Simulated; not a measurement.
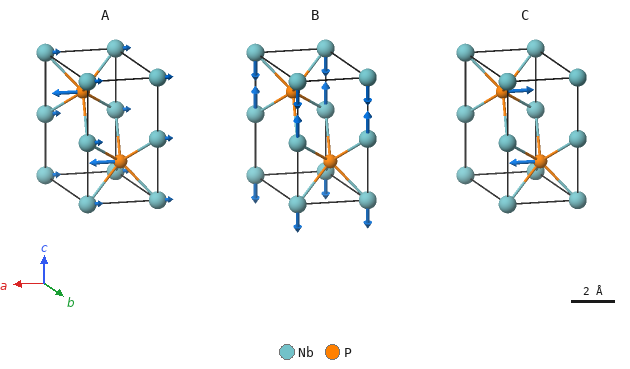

Modes of solid NbP (a generated structure), space group P6₃/mmc (No. 194), at the zone centre (one member of each degenerate set). The blue arrows give the relative displacements of the atoms. Style: ball-and-stick. Shown: the cell of the calculation, from a free direction.

The calculation used DFT PBE, scalar-relativistic, plane waves, PAW.

The frequencies depend somewhat on the k-mesh and the smearing.

Question: Give the symmetry species and the selection rules of each.

Answer: A is E₁u, infrared-active by symmetry (293 cm⁻¹). B is B₂u, silent by symmetry (neither infrared- nor Raman-active) (247 cm⁻¹). C is E₂g, Raman-active by symmetry (300 cm⁻¹). The crystal has a centre of inversion, so no mode is both. In a metal the free carriers screen the infrared response.

Time and hardware: the PBE phonon run behind this took 13 min (wall time) on one thread of Arm Neoverse V1, with a peak memory of 2.5 GiB. The host was shared, so the time is rough. The program was a development build.
